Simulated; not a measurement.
SrMgH4

Input file:

```
crystal:
  lattice:
    - [-2.6619453899, 2.6619453899, 5.8649294562]
    - [2.6619453899, -2.6619453899, 5.8649294562]
    - [2.6619453899, 2.6619453899, -5.8649294562]
  atoms:
    - { symbol: Sr, position: [0.25, 0.75, 0.5] }
    - { symbol: Sr, position: [0.5, 0.5, 0.0] }
    - { symbol: Mg, position: [0.75, 0.25, 0.5] }
    - { symbol: Mg, position: [0.0, 0.0, 0.0] }
    - { symbol: H, position: [0.57525034, 0.4821971688, 0.3898426806] }
    - { symbol: H, position: [0.2321971688, 0.3423544882, 0.4069468289] }
    - { symbol: H, position: [0.0923544882, 0.1854076594, 0.6101573194] }
    - { symbol: H, position: [0.9354076594, 0.82525034, 0.5930531711] }
    - { symbol: H, position: [0.17474966, 0.7678028312, 0.1101573194] }
    - { symbol: H, position: [0.5178028312, 0.9076455118, 0.0930531711] }
    - { symbol: H, position: [0.6576455118, 0.0645923406, 0.8898426806] }
    - { symbol: H, position: [0.8145923406, 0.42474966, 0.9069468289] }
basis:
  ecutwfc: 420
kpoints:
  mp_grid: { grid: [6, 6, 6] }
hamiltonian:
  xc: pbe
scf:
  occupations: { method: gaussian, width: 0.02 }
output:
  forces: true
  stress: true
  eigenvalues: true
  write_density: true
  write_potential: true
  elf: true
  volumetric_format: npy
relax:
  adjacent_minimum: "off"
  f_tol: 0.01
  max_steps: 80
  cell: { stress_tol: 0.05 }
```

Launched as:

```sh
dft run input.yaml --threads 1 --pin off --max-ram 2560MiB --backend cpu --events-out ev --progress --plain --runs-dir out
```

Below, planes, directions and counts refer to the conventional cell (a = 5.33 Å, b = 5.33 Å, c = 11.71 Å, α = 90.00°, β = 90.00°, γ = 90.00°).

The fields are those of the run's last geometry, not of the input's.

Space group I4₁/a; started from the scheelite_88 prototype, which need not be the ambient phase.

These are results of DFT PBE, scalar-relativistic, plane waves, PAW, not measurements.

Core electrons are frozen (PAW), and the valence fields are smoothed inside the atomic spheres.

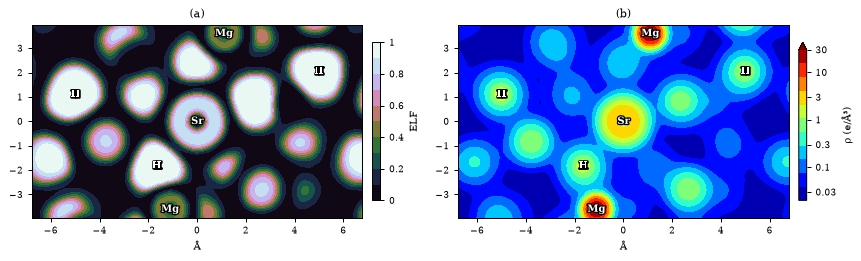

Figure 1. (a) ELF; (b) valence charge density (pseudo) on the (111) plane of the conventional cell.

What does the map show?

Answer. The section cuts through Sr, Mg and H sites. Atoms just off the plane (Sr, 0.9 Å away, Mg, 0.9 Å away and H, 0.3 Å away) can leave unmarked features too. Mg–H (1.87 Å): ρ is about 0.24 e/Å³ halfway; the ELF climbs to about 1 towards the hydrogen (a hydride-like H with a filled shell, bound largely ionically). Sr–H (2.47 Å): the density is about 0.21 e/Å³ at the midpoint; the ELF climbs to about 1 towards the hydrogen; a hydride-like H with a filled shell, bound largely ionically. Between the atoms the lowest density in this plane is 0.01 e/Å³. The features right at Sr lie inside the PAW spheres, where the map follows smoothed inner orbitals and isn't to be read closely.

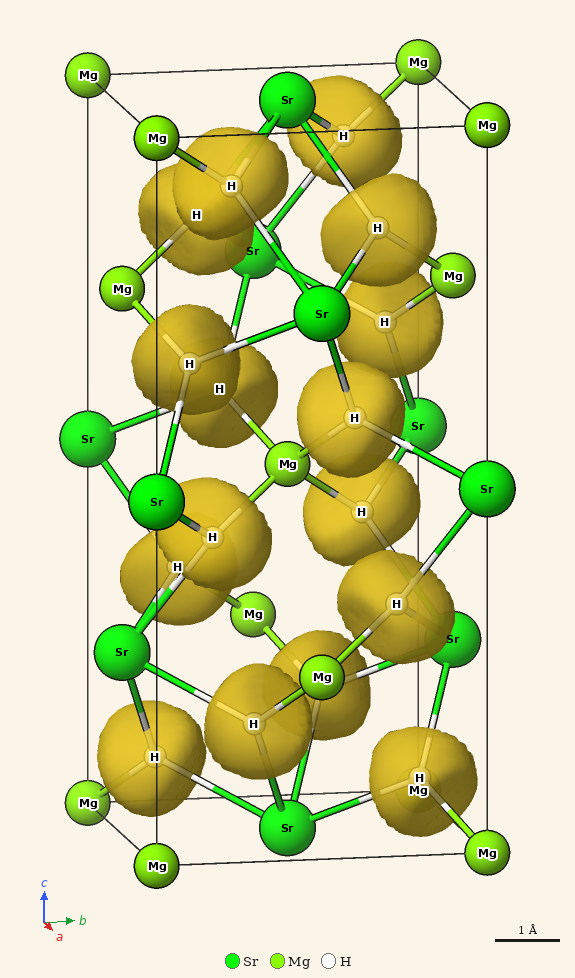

Figure 2. Isosurface of the ELF at 0.9 (yellow), seen slightly off an axis. Only the valence region is drawn (cores and ρ < 0.01 e/Å³ removed). Sticks mark near contacts.

Identify the bonds, lone pairs and shells in this picture.

Answer. At this value the surface marks out 16 regions around hydrogen nuclei, counted in one cell of 24 atoms. Regions shared between cells count once.

Does the calculation give a band gap?

Answer. It is gapped, with a Kohn–Sham gap of 3.4 eV at the computed k-points, an upper bound to the gap of this method.

The PBE cell relaxation behind this (12 atoms in its input) took 46 s of wall time on one thread of Arm Neoverse V2, with a peak memory of 0.52 GiB. The host was shared, and the program was a development build.
